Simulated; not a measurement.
# HgS (rocksalt type): testing the settings of Wannier runs

Aim: run 2 Wannier inputs for HgS (rocksalt type) as typed, and read from each log whether it ends well.

Program: an electronic-structure code. Level of theory: plane waves, PAW; the settings change from run to run, as each input shows. These are calculated values, not measurements.

### Step 1. The starting structure

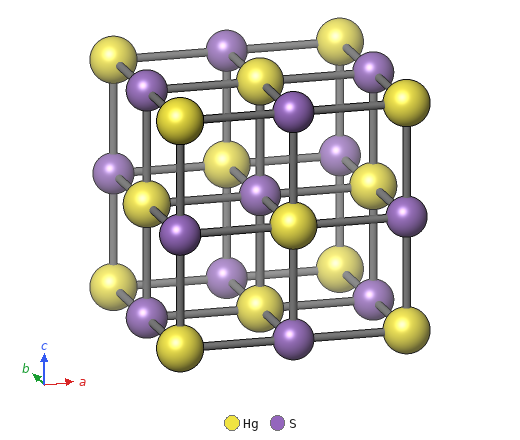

The starting structure, seen slightly off an axis (mercury yellow, sulfur purple). Atoms on the faces are drawn again on the opposite ones. The cell drawn here is the conventional one, which holds 4 of the cells typed in the input.

Structure file:

```
Hg S
1.0
     0.00000    2.75732    2.75732
     2.75732    0.00000    2.75732
     2.75732    2.75732    0.00000
Hg S
1 1
Cartesian
  0.0000 0.0000 0.0000
  2.7573 2.7573 2.7573
```

The cell was relaxed beforehand with r2SCAN; those runs aren't shown. No run includes spin-orbit coupling, which matters for Hg.

### Step 2. Try 1

Contents of input.yaml:

```yaml
crystal:
  lattice:
    - [0.0, 2.7573210706, 2.7573210706]
    - [2.7573210706, 0.0, 2.7573210706]
    - [2.7573210706, 2.7573210706, 0.0]
  atoms:
    - { symbol: Hg, position: [0.0, 0.0, 0.0] }
    - { symbol: S, position: [0.5, 0.5, 0.5] }
kpoints:
  mp_grid: { grid: [6, 6, 6] }
  band_path:
    path:
      - [[0.0, 0.0, 0.0], [0.5, 6.924531640996e-36, 0.5], [0.625, 0.25, 0.625]]
      - [[0.375, 0.375, 0.75], [0.0, 0.0, 0.0], [0.5, 0.5, 0.5], [0.5, 0.25, 0.75], [0.5, 6.924531640996e-36, 0.5]]
    npoints: 10
hamiltonian:
  xc: pbe
scf:
  occupations: { method: fermi_dirac, width: 0.02 }
  n_extra_bands: 6
output:
  forces: false
  stress: false
  eigenvalues: true
  wannier:
    kmesh: [6, 6, 6]
    projections: [{ species: S, l: p, shell: 3 }]
    minimise: true
    write_hr: true
    conv_tol: 1.0e-08
    max_iter: 1000
    stability_check: false
```

Started as:

```
dft run input.yaml --threads 4 --pin off --max-ram 3686MiB --backend cpu --events-out ev --progress --plain --runs-dir out
```

Output, cut to the lines that bear on the results:

```text
Warning: RAYON_NUM_THREADS=4 ignored (pool sized by the plan → 4); use --threads N
scf.n_extra_bands = 6 over 13 filled bands (N_el = 26.0): the run solves 19 bands
[...]
Pseudopotentials: kind: paw
Pseudopotential: Hg, paw, valence charge 20, recommended cutoff 420 eV (normal), Hg.paw
Pseudopotential: S, paw, valence charge 6, recommended cutoff 420 eV (normal), S.paw
Functional definition: PBE
[...]
Crystal: 2 atoms, lattice volume = 41.927 Å³
Basis set: ecut = 420 eV, 869 PW (Γ)
Bands: 19, of which v1, the nominal top of the filled ones, is band 13 counted from 1 (12 counted from 0)
Symmetry: 48 space group operations
Space group: Fm-3m (ITA 225), of the structure as read, at distance tolerance 3.5e-5 Å
k-points: 16 of 216
[...]
SCF iter   1: F=—  HF=-14715.413649 eV  |F-HF|=—  |Δ(HF+E_count)|=         —  Δρ=1.92e-3  dr2=1.92e-3  ethr=1.77e-3  ⟨swp⟩=5.7  Hψ=1491  notcnv=0
[...]
SCF iter   6: F=-14715.414033 eV  HF=-14715.414033 eV  |F-HF|=6.37e-10  |Δ(HF+E_count)|=   2.43e-8  Δρ=1.12e-6  dr2=1.35e-10  ethr=1.32e-10  ⟨swp⟩=4.6  Hψ=1051  notcnv=0
[...]
NSCF: frozen V_eff on 62 k-points
NSCF: frozen V_eff on 19 k-points
WARN: eigensolver did not converge (k=4): 1 band(s) unlocked after 20 sweeps at ethr=1.44e-12 eV (storage-precision floor; scheduled 1.00e-12 eV) (lowest unlocked band 18, counted from 0; max residual 2.89e-6 eV among the unlocked bands, 2.89e-6 eV over every band; other slots of this [...]
the Wannier pass solved 19 of the 216 points of its mesh, and has the states at the others by symmetry: states obtained by the crystal's operations at points that were solved too leave a residual of 3.03e-13 eV (read by the count's bands and the next), within 4.17e-6 eV
SCF converged after 6 iterations
Free energy (F): -14715.414033 eV
[...]
E sigma→0 (E₀):  -14715.412716 eV
Entropy (-TS):   -0.002634 eV (-1.317 meV/atom)
Fermi energy:    11.036510 eV
[...]
--- Band table (eV; the first three rows and the last of 16) ---
  k-point 0: bands = ["-103.2819", "-51.7564", "-51.7564", "-51.7564", "-2.4758", "4.5923", "4.5923", "4.5923", "4.6010", "4.6010", "9.6141", "9.6141", "9.6141", "10.1591", "20.4726", "20.4726", "20.4726", "21.6136", "22.0614"]
[...]
Wannier search: line search 1 of at most 1000: gauge-dependent spread (as the search counts it) 0.4608506 Å², largest recent change 6.9e-2 Å² against conv_tol 1.0e-8 Å², 0 stops escaped
```

Run time: 2 s. Hardware: 4 threads of Arm Neoverse N1, shared host; peak memory 0.34 GiB.

The eigensolver's warning concerns residuals under 0.0001 eV, too small to move the results.

wannier.win names the bands that the functions span: 11-13 (counted from 1; 13 are filled by count, though the bands overlap).

The head of wannier.spreads.toml:

```toml
omega_i_ang2 = 13.376171854565463
omega_d_ang2 = 0.00000000000000000000000023722086087488657
omega_od_ang2 = 0.4567977056987176
omega_total_ang2 = 13.83296956026418
least_projectability = 0.4694524964294683
b_vectors_match_mmn = true
n_iter = 9
converged = true
```

The functions (centres in Å, on-site energies from the highest level of the last filled band):

```
n      x      y      z  spread (Å²)  on-site (eV)  nearest atoms  distance (Å)
1  2.757  2.757  2.757        4.611        -2.637             S2          0.00
2  2.757  2.757  2.757        4.611        -2.637             S2          0.00
3  2.757  2.757  2.757        4.611        -2.637             S2          0.00
```

Along the path each interpolated band stays within 0.28, 0.24, 0.08 eV of the nearest computed level, from the lowest band up.

### Step 3. Try 2

input.yaml, as its differences from that of step 2:

```diff
@@ -26,3 +26,3 @@
     kmesh: [6, 6, 6]
-    projections: [{ species: S, l: p, shell: 3 }]
+    projections: [{ species: Hg, l: d, shell: 5 }, { species: S, l: p, shell: 3 }]
     minimise: true
```

Started as:

```
dft run input.yaml --threads 4 --pin off --max-ram 3686MiB --backend cpu --events-out ev --progress --plain --runs-dir out
```

Output, cut to the lines that bear on the results:

```text
Warning: RAYON_NUM_THREADS=4 ignored (pool sized by the plan → 4); use --threads N
scf.n_extra_bands = 6 over 13 filled bands (N_el = 26.0): the run solves 19 bands
[...]
[... 4 set-up lines as earlier in the session ...]
[...]
Crystal: 2 atoms, lattice volume = 41.927 Å³
Basis set: ecut = 420 eV, 869 PW (Γ)
Bands: 19, of which v1, the nominal top of the filled ones, is band 13 counted from 1 (12 counted from 0)
[... 2 set-up lines as earlier in the session ...]
k-points: 16 of 216
[...]
SCF iter   1: F=—  HF=-14715.413649 eV  |F-HF|=—  |Δ(HF+E_count)|=         —  Δρ=1.92e-3  dr2=1.92e-3  ethr=1.77e-3  ⟨swp⟩=5.7  Hψ=1491  notcnv=0
[...]
NSCF: frozen V_eff on 19 k-points
WARN: eigensolver did not converge (k=4): 1 band(s) unlocked after 20 sweeps at ethr=1.44e-12 eV (storage-precision floor; scheduled 1.00e-12 eV) (lowest unlocked band 18, counted from 0; max residual 2.89e-6 eV among the unlocked bands, 2.89e-6 eV over every band; other slots of this [...]
the Wannier pass solved 19 of the 216 points of its mesh, and has the states at the others by symmetry: states obtained by the crystal's operations at points that were solved too leave a residual of 3.03e-13 eV (read by the count's bands and the next), within 4.17e-6 eV
SCF converged after 6 iterations
Free energy (F): -14715.414033 eV
[...]
E sigma→0 (E₀):  -14715.412716 eV
Entropy (-TS):   -0.002634 eV (-1.317 meV/atom)
Fermi energy:    11.036510 eV
[...]
--- Band table (eV; the first three rows and the last of 16) ---
  k-point 0: bands = ["-103.2819", "-51.7564", "-51.7564", "-51.7564", "-2.4758", "4.5923", "4.5923", "4.5923", "4.6010", "4.6010", "9.6141", "9.6141", "9.6141", "10.1591", "20.4726", "20.4726", "20.4726", "21.6136", "22.0614"]
[...]
Wannier search: line search 1 of at most 1000: gauge-dependent spread (as the search counts it) 1.0350095 Å², largest recent change 3.5e-2 Å² against conv_tol 1.0e-8 Å², 0 stops escaped
```

It took 2.2 s on 4 threads of Arm Neoverse N1, shared host; peak memory 0.34 GiB.

The eigensolver's warning concerns residuals under 0.0001 eV, too small to move the results.

wannier.win names the bands that the functions span: 6-13 (counted from 1; 13 are filled by count, though the bands overlap).

The head of wannier.spreads.toml:

```toml
omega_i_ang2 = 12.041879946904032
omega_d_ang2 = 0.0000000000000000000000028005693140455087
omega_od_ang2 = 1.0208797691792382
omega_total_ang2 = 13.06275971608327
least_projectability = 0.6094270932180392
b_vectors_match_mmn = true
n_iter = 16
converged = true
```

The functions (centres in Å, on-site energies from the highest level of the last filled band):

```
n      x      y      z  spread (Å²)  on-site (eV)  nearest atoms  distance (Å)
1  0.000  0.000  0.000        1.104        -5.954            Hg1          0.00
2  0.000  0.000  0.000        0.774        -6.275            Hg1          0.00
3  0.000  0.000  0.000        0.774        -6.275            Hg1          0.00
4  0.000  0.000  0.000        1.104        -5.954            Hg1          0.00
5  0.000  0.000  0.000        0.774        -6.275            Hg1          0.00
6  2.757  2.757  2.757        2.844        -3.273             S2          0.00
7  2.757  2.757  2.757        2.844        -3.273             S2          0.00
8  2.757  2.757  2.757        2.844        -3.273             S2          0.00
```

Along the path each interpolated band stays within 0.02, 0.01, 0.01, 0.00, 0.01, 0.29, 0.24, 0.06 eV of the nearest computed level, from the lowest band up.

### Step 4. How the runs ended

```tsv
try	settings	ended	result	time
1	PBE, 3 functions, 6×6×6	converged	spread 13.83 Å²	2 s
2	PBE, 8 functions, 6×6×6	converged	spread 13.06 Å²	2.2 s
```

2 converged. The mean spread of a function spans 1.63 to 4.61 Å². These values shouldn't be quoted for the material: the settings weren't chosen for accuracy.
